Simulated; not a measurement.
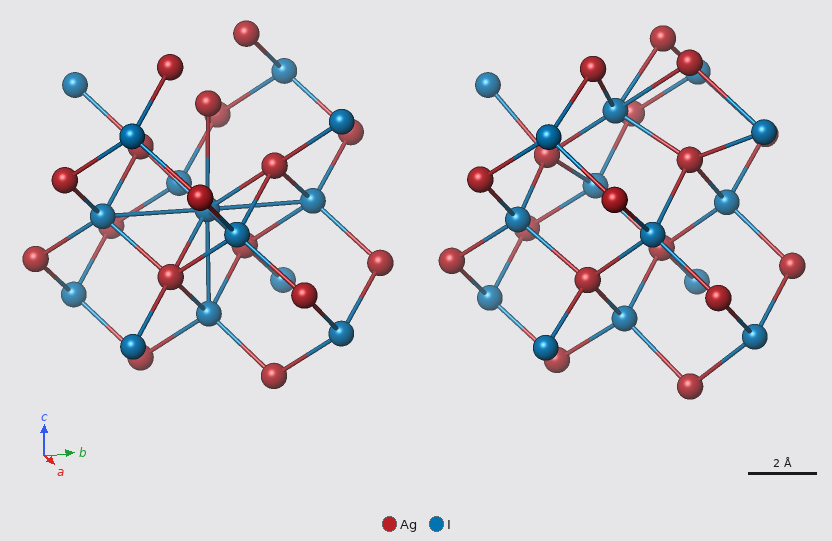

Two geometries of a defect cell of composition Ag$_{33}$I$_{32}$, drawn at one scale. One is the start of a relaxation, the other its converged end. A ball-and-stick model of the atoms within 5.8 Å of the atom that moves most (axes of the cell of the calculation (origin shifted)), seen slightly off an axis.

Level of theory: DFT, PBEsol, PAW, plane waves. (plane-wave cutoff 420 eV; k-point mesh 1 × 1 × 1; mesh shifted by (0.25, 0.25, 0.25); collinear spin; atoms relaxed in a fixed cell; force threshold 0.03 eV/Å; at most 80 steps)

Q: Which geometry has the lower energy?

A: The right one is the relaxed one. After 21 geometry steps the energy has fallen by 3.925 eV per cell of the calculation. The largest force component goes from 2.4 to 0.023 eV/Å. The atom that moves furthest is an I atom (3.00 Å along +c). By element the largest moves are I 3.00 Å, Ag 2.72 Å. The cell stays as it was. Some distances before and after: Ag–Ag 2.791 → 5.962 Å, I–I 3.196 → 6.339 Å, Ag–I 5.392 → 2.804 Å, Ag–I 5.371 → 2.805 Å. New near contacts form: Ag–I (4.56 → 3.11 Å), Ag–I (5.37 → 2.80 Å), Ag–I (5.39 → 2.80 Å). Near contacts open: Ag–I (2.75 → 5.17 Å), Ag–I (2.78 → 5.17 Å), I–I (3.20 → 6.34 Å). Bond angles that change, for instance: I–Ag–I 179.3° → 101.7°, I–Ag–I 179.7° → 130.2°, I–Ag–I 70.4° → 105.3°. Cost: 89 s on 1 × NVIDIA GB300 Max-Q with 8 threads of Arm Neoverse-V2, peak memory 2.7 GiB.
